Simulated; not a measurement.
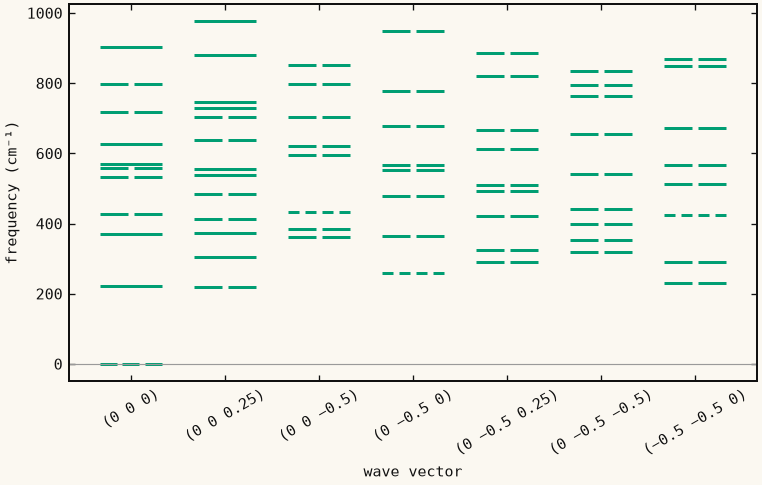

The figure shows the phonon frequencies at several wave vectors (in fractions of the reciprocal vectors of the given cell). Imaginary frequencies are drawn as negative.

How it was computed, with an electronic-structure code: harmonic phonon frequencies at the irreducible points of a q mesh with atoms at rest in the given cell, q in fractions of the reciprocal cell vectors, no long-range term at q = 0, imaginary frequencies are negative, the first points where there are many; plane waves with PAW datasets. Level: PBE, no spin polarisation.

For which of these solids was it computed?
A. SiO₂, P4_2/mnm (No. 136), 8.0 Å³/atom
B. CaF₂, Fm-3m (No. 225), 13.9 Å³/atom
C. BN, F-43m (No. 216), 6.0 Å³/atom

A, SiO₂: modes from 0.0 to 976.1 cm⁻¹. The others give: CaF₂, modes from 0.0 to 377.0 cm⁻¹; BN, modes from 0.0 to 1237.7 cm⁻¹.

Run times: 3 timed runs behind this (PBE phonon) took 67 s to 7.2 min of wall time each, on one thread of various Intel Xeon processors. The hosts were shared with other jobs. The program was a development build.
